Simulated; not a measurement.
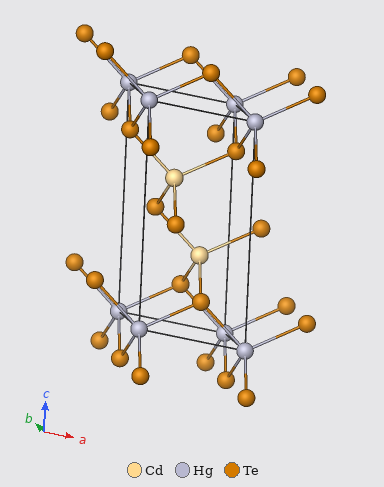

View slightly off an axis, drawn as a ball-and-stick model. Atoms at the boundary of the cell (the run's own, in a reduced setting) (the box) are drawn once for each face, edge or corner they touch. Some neighbours outside the box are added.

```xyz
6
Lattice="0.0000 -4.6923 0.0000 4.6923 0.0000 0.0000 -2.3462 2.3462 9.9334" Properties=species:S:1:pos:R:3 pbc="T T T"
Cd    2.3462   -2.3462    3.3149
Cd    0.0000    0.0000    6.6185
Hg    0.0000    0.0000    0.0000
Te    0.0000   -2.3462    1.6678
Te    2.3462    0.0000    4.9667
Te    0.0000   -2.3462    8.2656
```

Results below were computed with DFT PBE, scalar-relativistic, plane waves, PAW; the settings were plane waves up to 420 eV, k-points about 0.16 Å⁻¹ apart, Gaussian smearing of 0.1 eV, no spin polarisation.

> List the Bader charges.

Cd +0.52 e; Hg +0.14 e; Te -0.52 to -0.33 e.

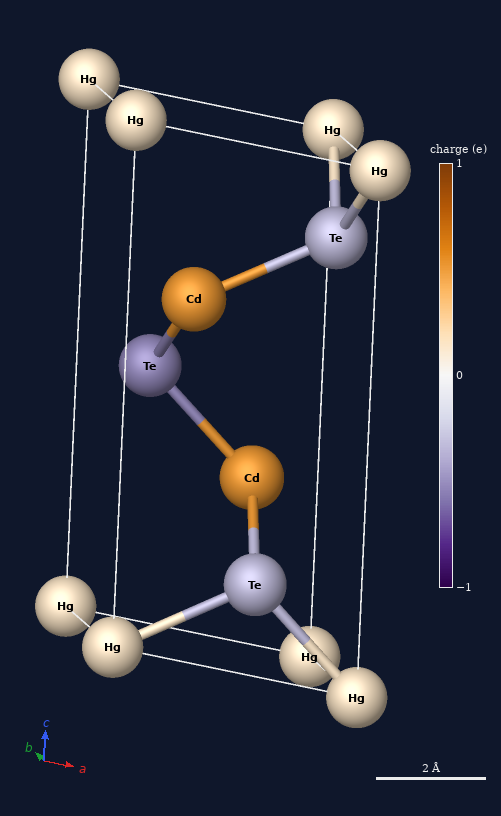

The atoms coloured by those charges.

Provenance: a structure type filled with these elements by a generator (whether the compound takes this form wasn't checked). Earlier steps of the study, as a rule a relaxation of our own, may have changed the cell and positions, so they can lie some per cent off the listed ones. It went into a calculation with the program.

The PBE single point behind this (6 atoms in its input) took 2 min on 4 threads of Intel Xeon 6975P-C (Granite Rapids), with a peak memory of 3 GiB. The command was `dft run input.yaml --threads 4 --pin off --max-ram 8192MiB --backend cpu --events-out ev --progress --plain --runs-dir out`. The host was shared, so the time is rough. The program was a development build.
